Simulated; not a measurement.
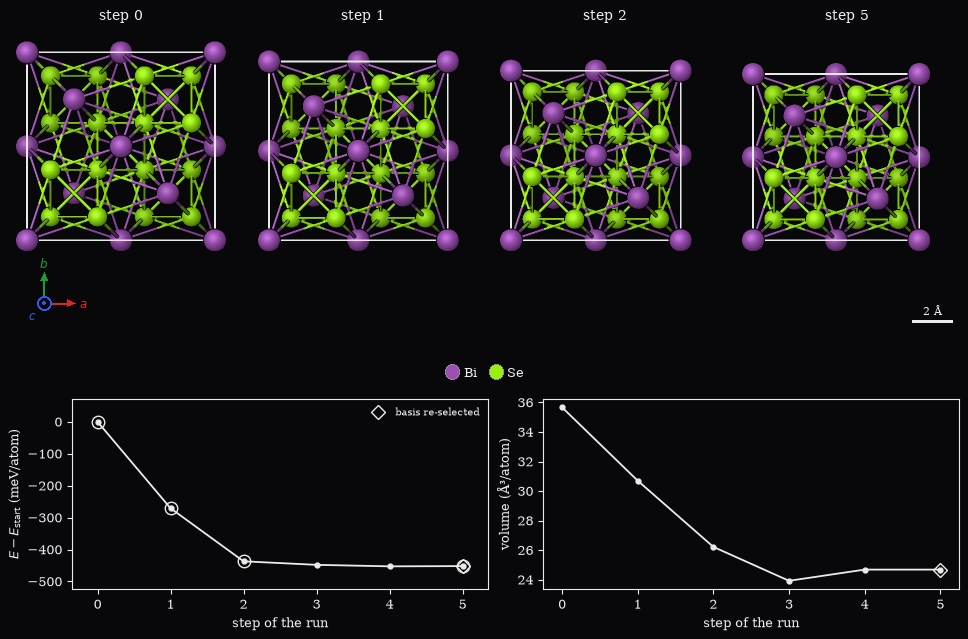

Frames of a relaxation of solid BiSe₂ (a generated structure, set up in Fd-3m) (coarse preliminary run), marked on the history of the run. Style: ball-and-stick. Shown: the conventional cell (4 times the calculation's cell), along the c axis. Lengths and directions refer to the drawn axes.

Theory: DFT PBE, scalar-relativistic, plane waves, PAW.

The input:
```yaml
crystal:
  lattice:
    - [0.0, 4.74750995, 4.74750995]
    - [4.74750995, 0.0, 4.74750995]
    - [4.74750995, 4.74750995, 0.0]
  atoms:
    - { symbol: Bi, position: [0.0, 0.0, 0.0] }
    - { symbol: Bi, position: [0.25, 0.25, 0.25] }
    - { symbol: Se, position: [0.625, 0.625, 0.625] }
    - { symbol: Se, position: [0.625, 0.625, 0.125] }
    - { symbol: Se, position: [0.625, 0.125, 0.625] }
    - { symbol: Se, position: [0.125, 0.625, 0.625] }
basis:
  ecutwfc: 420
kpoints:
  mp_grid: { grid: [4, 4, 4] }
hamiltonian:
  xc: pbe
scf:
  occupations: { method: gaussian, width: 0.1 }
  lower_state_search: "off"
output:
  forces: true
  stress: true
  eigenvalues: true
relax:
  adjacent_minimum: "off"
  f_tol: 0.04
  max_steps: 70
  cell: { stress_tol: 0.4 }
```

Command:
```bash
dft run input.yaml --threads 1 --pin off --max-ram 2560MiB --backend cpu --events-out ev --progress --plain --runs-dir out
```

**What happens along the run?**

Over 4 accepted moves (5 points after the start) the energy falls by 452 meV per atom. All forces vanish by symmetry, so only the cell relaxes. The pressure goes from −9.18 to 0.04 GPa. At 1 point the geometry stayed and the basis and grid were re-selected for the new cell (energy shift of 0.8 meV per atom at most each time). The atoms keep their places relative to the cell (all moves are under 0.005 Å). The drawn cell changes as follows: a = b = c 9.495 → 8.398 Å (−11.5 %); the volume changes by −30.8 %. Some distances before and after: Bi1–Se3 3.936 → 3.482 Å, Se3–Se4 3.357 → 2.969 Å. The space group stays Fd-3m (No. 227). Cost: 39 s on 1 thread of Intel(R) Xeon(R) Processor @ 2.70GHz, with other jobs on the host, peak memory 0.52 GiB. Energy changes below include the shifts from bases selected anew. From step 0 to 1: volume −13.9 %, energy −271 meV per atom. From step 1 to 2: volume −14.6 %, energy −166 meV per atom. From step 2 to 5: volume −5.9 %, energy −15.0 meV per atom.
